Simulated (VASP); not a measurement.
# MgO: a failed or faulty run and its cure

System: MgO (2 atoms in the cell).
Method of the first run: DFT, plane waves, PAW, settings varied from a PBE run (VASP 6.6.1).

The structure was built on a prototype by a generator. The run did not end well. The geometry comes from this level: r2SCAN (a point of a series of strains). 

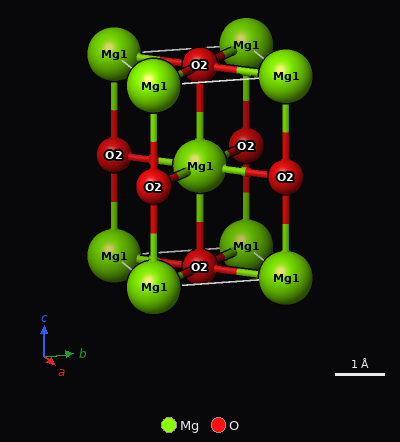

Figure 1. The structure as given in the input (ball-and-stick view of the cell 2 times as large as that of the calculation, set on its symmetry axes, seen slightly off an axis; atoms are numbered from 1 in the order of the input).

INCAR, the first run:
```
ENCUT = 520.000000
SIGMA = 0.020000
EDIFF = 1.00e-07
GGA = PE
PREC = Accurate
IBRION = -1
ISIF = 2
ISMEAR = -1
NBANDS = 11
NSW = 0
LASPH = .TRUE.
LCHARG = .FALSE.
LWAVE = .FALSE.
LREAL = .FALSE.
NELM = 89
ALGO = Damped
TIME = 8.0
```

KPOINTS, the first run:
```
KPOINTS created by Atomic Simulation Environment
0
Gamma
10 10 10
0 0 0
```

POSCAR, the first run:
```
Mg O
 1.0000000000000000
     0.0000000000000000    2.0237565711999999    2.1553921414000001
     2.0237565711999999    0.0000000000000000    2.1553921414000001
     2.0237565711999999    2.0237565711999999    0.0000000000000000
 Mg  O
   1   1
Cartesian
  0.0000000000000000  0.0000000000000000  0.0000000000000000
  2.0237565711999999  2.0237565711999999  2.1553921414000001
```

Command:
```bash
mpirun -np 1 vasp_std
```

Hardware: 1 CPU thread, shared host.

OSZICAR and lines of OUTCAR (the first run):
```
N       E                     dE             d eps       ncg     rms           ort
DAV:   1     0.408715784059E+02    0.40872E+02   -0.44159E+03  1122   0.727E+02
DAV:   2    -0.107752331403E+02   -0.51647E+02   -0.49621E+02  1122   0.188E+02
DAV:   3    -0.133240357590E+02   -0.25488E+01   -0.25285E+01  1122   0.427E+01
DAV:   4    -0.134047053798E+02   -0.80670E-01   -0.80148E-01  1122   0.763E+00
DAV:   5    -0.134075756784E+02   -0.28703E-02   -0.28587E-02  1122   0.135E+00
SDA:   6    -0.910588004564E+01    0.43017E+01   -0.76168E+02  1122   0.952E+01   0.000E+00
DMP:   7     0.190221807997E+03    0.19933E+03   -0.16362E+04  1122   0.198E+03  -0.206E+02
[...]
DMP:  81     0.138874718779E+03   -0.27799E+02   -0.11608E+03  1122   0.120E+02  -0.756E+01
DMP:  82     0.165486033939E+03    0.26611E+02   -0.12372E+03  1122   0.124E+02  -0.929E+01
DMP:  83     0.140912637120E+03   -0.24573E+02   -0.11577E+03  1122   0.117E+02  -0.821E+01
DMP:  84     0.163470013068E+03    0.22557E+02   -0.11571E+03  1122   0.113E+02  -0.962E+01
DMP:  85     0.142797511950E+03   -0.20673E+02   -0.11905E+03  1122   0.120E+02  -0.875E+01
DMP:  86     0.163436833502E+03    0.20639E+02   -0.11590E+03  1122   0.115E+02  -0.889E+01
DMP:  87     0.145514149709E+03   -0.17923E+02   -0.11945E+03  1122   0.120E+02  -0.893E+01
DMP:  88     0.164677657121E+03    0.19164E+02   -0.12406E+03  1122   0.125E+02  -0.908E+01
DMP:  89     0.150225528102E+03   -0.14452E+02   -0.12382E+03  1122   0.126E+02  -0.871E+01
   1 F= 0.15022553E+03 E0= 0.15022553E+03  d E =0.000000E+00
[... from OUTCAR:]
   NELECT =       8.0000    total number of electrons
  free  energy   TOTEN  =       150.2255281024 eV
  energy  without entropy=      150.2255281024  energy(sigma->0) =      150.22552810
es evaluated       |
|     might not be reliable so examine the results carefully. If you find     |
|     spurious results, we suggest increasing NELM, if you were close to      |
|     convergence or switching to a different ALGO or adjusting the           |
|     density mixing parameters otherwise.                                    |
|                                                                             |
 -----------------------------------------------------------------------------
```

### Diagnose this run and give a change of the input that cures it.

Some settings of this run were drawn to be unusual or wrong (NELM = 89; ALGO = Damped; TIME = 8.0). The run did not converge. Its last values are not results.

A run of the same system that converges differs from this input as follows (lines with − go, lines with + come):
```diff
+NELM = 120
-NELM = 89
-ALGO = Damped
-TIME = 8.0
```

OSZICAR and lines of OUTCAR (the second run):
```
N       E                     dE             d eps       ncg     rms          rms(c)
DAV:   1     0.110882687165E+02    0.11088E+02   -0.46616E+03  2620   0.644E+02
DAV:   2    -0.129737177574E+02   -0.24062E+02   -0.23633E+02  2611   0.134E+02
DAV:   3    -0.134066991764E+02   -0.43298E+00   -0.43276E+00  2729   0.151E+01
DAV:   4    -0.134077093282E+02   -0.10102E-02   -0.10101E-02  2457   0.837E-01
DAV:   5    -0.134077126236E+02   -0.32953E-05   -0.32953E-05  2664   0.456E-02    0.734E+00
DAV:   6    -0.118222688528E+02    0.15854E+01   -0.84947E+00  2358   0.164E+01    0.214E+00
DAV:   7    -0.118118788752E+02    0.10390E-01   -0.49517E-02  2520   0.202E+00    0.134E+00
DAV:   8    -0.118068144178E+02    0.50645E-02   -0.23815E-02  2379   0.176E+00    0.212E-01
DAV:   9    -0.118065149777E+02    0.29944E-03   -0.50473E-04  2652   0.156E-01    0.118E-01
DAV:  10    -0.118065297337E+02   -0.14756E-04   -0.41752E-04  2469   0.151E-01    0.102E-02
DAV:  11    -0.118065310281E+02   -0.12944E-05   -0.25532E-06  2616   0.137E-02    0.413E-03
DAV:  12    -0.118065311229E+02   -0.94815E-07   -0.30275E-07  2544   0.477E-03
   1 F= -.11806531E+02 E0= -.11806531E+02  d E =-.478713E-12
       N       E                     dE             ncg
DAV:   1     0.107116893204E+04   -0.19818E+04      156
DAV:   2     0.925363468005E+03   -0.14581E+03      147
DAV:   3     0.922587582078E+03   -0.27759E+01      173
DAV:   4     0.922581017280E+03   -0.65648E-02      150
DAV:   5     0.922580995514E+03   -0.21766E-04      159
DAV:   6     0.922580995417E+03   -0.96895E-07      156
[... from OUTCAR:]
   NELECT =       8.0000    total number of electrons
 E-fermi :   4.1102
  free  energy   TOTEN  =       -11.8065311229 eV
  energy  without entropy=      -11.8065311229  energy(sigma->0) =      -11.80653112
```

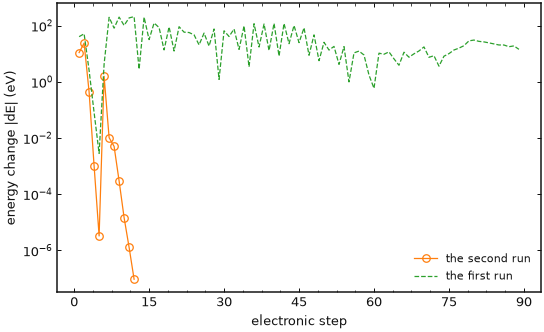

Figure 2. Convergence of the two runs: energy change |dE| against the electronic step. The second run takes 12 steps in all, and the first run stops after 89.

The two runs side by side:

| quantity | the first run | the second run |
| --- | --- | --- |
| outcome | not converged | converged |
| free energy per atom (eV) | – | −5.9033 |
| gap on the mesh (eV) | – | 5.20 |
| pressure (GPa) | – | 16.13 |
| volume per atom (Å³) | – | 8.83 |
| largest force (eV/Å) | – | 0.000 |
| SCF iterations | – | 12 |
| irreducible k-points | – | 102 |

Timing: of two timed runs behind this (inputs of 2 atoms; 1 unconverged or failed), the shorter lasted 12 s of wall time and the longer 57 s, on one MPI rank of Intel Xeon Platinum 8488C. The machines were shared with other jobs.
